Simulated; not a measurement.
System: Al₂GaN₃, space group P31m (No. 157) (cell built by us, not taken from a database).

Structure:
```xyz
12
Lattice="5.4685 0.0000 0.0000 -2.7342 4.7359 0.0000 0.0000 0.0000 5.1037" Properties=species:S:1:pos:R:3 pbc="T T T"
Al    3.6574    0.0000    5.0897
Al    0.9056    1.5685    5.0897
Al   -1.8287    3.1674    5.0897
Al    0.0000    0.0000    2.5449
Ga    2.7342    1.5786    2.5445
Ga    0.0000    3.1572    2.5445
N     3.6941    0.0000    1.8962
N     0.8872    1.5366    1.8962
N    -1.8471    3.1992    1.8962
N     0.0000    0.0000    4.4597
N     2.7342    1.5786    4.5271
N     0.0000    3.1572    4.5271
```

How it was computed, with an electronic-structure code: elastic stress-strain coefficients at zero temperature from small strains of the given cell, Voigt order xx yy zz yz xz xy, Cartesian axes of the cell vectors; plane waves with PAW datasets, Γ-centred k mesh. Level: PBE, no spin polarisation.

wave cutoff 420 eV; k mesh 6×6×6; occupations fixed; ions relaxed; strain amplitude 0.002.

Describe the result: the Young's modulus as a surface whose radius and colour give its value in each direction.

Over all directions E runs from 263 to 330 GPa, a ratio of 1.26. E is 303 GPa along x, 303 GPa along y and 330 GPa along z, and 269 GPa along the body diagonal x + y + z. The Hill averages are K = 187 GPa and G = 114 GPa, Poisson's ratio 0.24; K/G = 1.63.

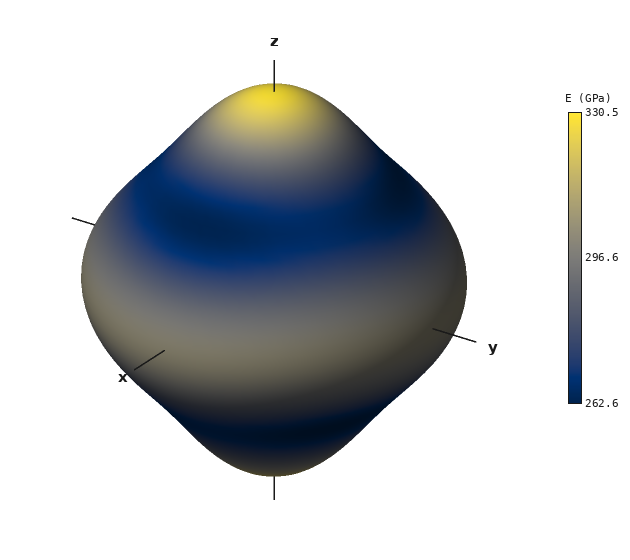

A run of the PBE elastic-constant calculation behind this (12 atoms in its input) took 4.7 min of wall time on 4 threads of Intel Xeon 6975P-C (Granite Rapids), with a peak memory of 0.94 GiB. Command: `dft run input.yaml --threads 4 --pin off --max-ram 8192MiB --backend cpu --events-out ev --progress --plain --runs-dir out`. The host was shared, so the time is rough. The program was a development build.
